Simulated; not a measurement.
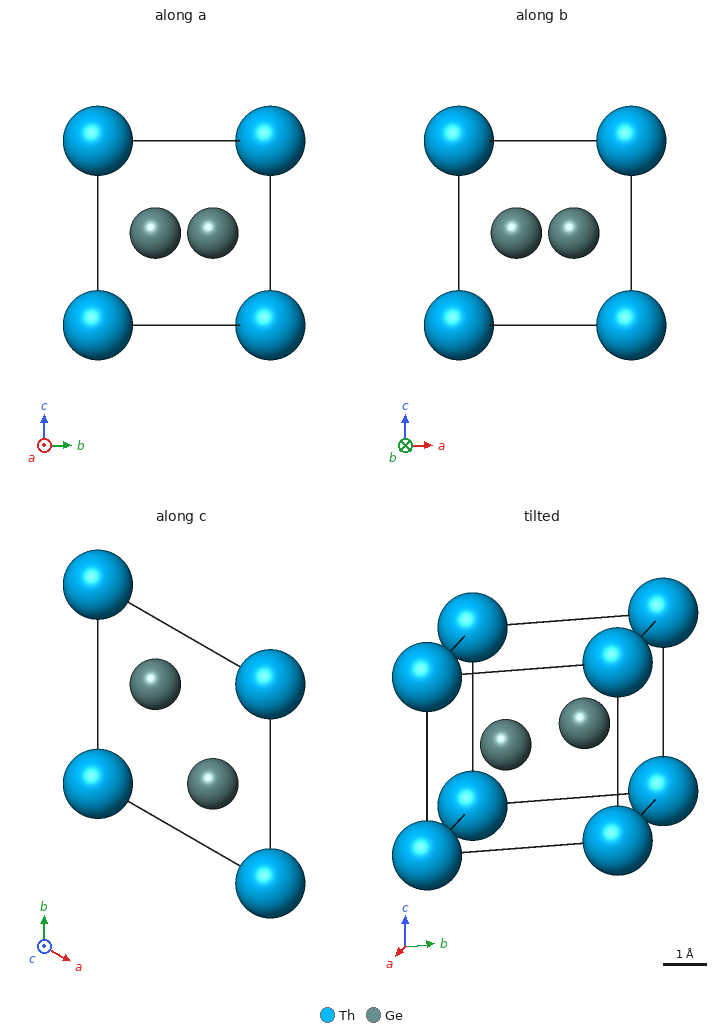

Spheres-only model, viewed along the a axis, along the b axis, along the c axis and slightly off an axis. The lines enclose the conventional unit cell; boundary atoms appear with their images.

Lattice parameters: a = 4.667 Å, b = 4.667 Å, c = 4.323 Å, α = 90.00°, β = 90.00°, γ = 120.00°. Put a along x and b in the xy plane.

From the views, write a POSCAR file.

```
Th Ge
1.0
     4.667    0.000    0.000
    -2.333    4.041    0.000
     0.000    0.000    4.323
Th Ge
1 2
Direct
  0.0000 0.0000 0.0000
  0.3333 0.6667 0.5000
  0.6667 0.3333 0.5000
```

It goes back to a structure type filled with these elements by a generator (whether the compound takes this form wasn't checked). It was relaxed with DFT PBEsol, scalar-relativistic, plane waves, PAW under a constraint or pressure on the cell, so some stress remains.

At this level of theory the cell isn't at rest (stretched, at -12 GPa), so its distances can differ from those at equilibrium, the more so the softer the solid.

A run of the PBEsol fixed-volume relaxation behind this (3 atoms in its input) took 7.5 s of wall time on 4 threads of Arm Neoverse N1, with a peak memory of 0.43 GiB. The host was shared, so the time is rough. The program was a development build.
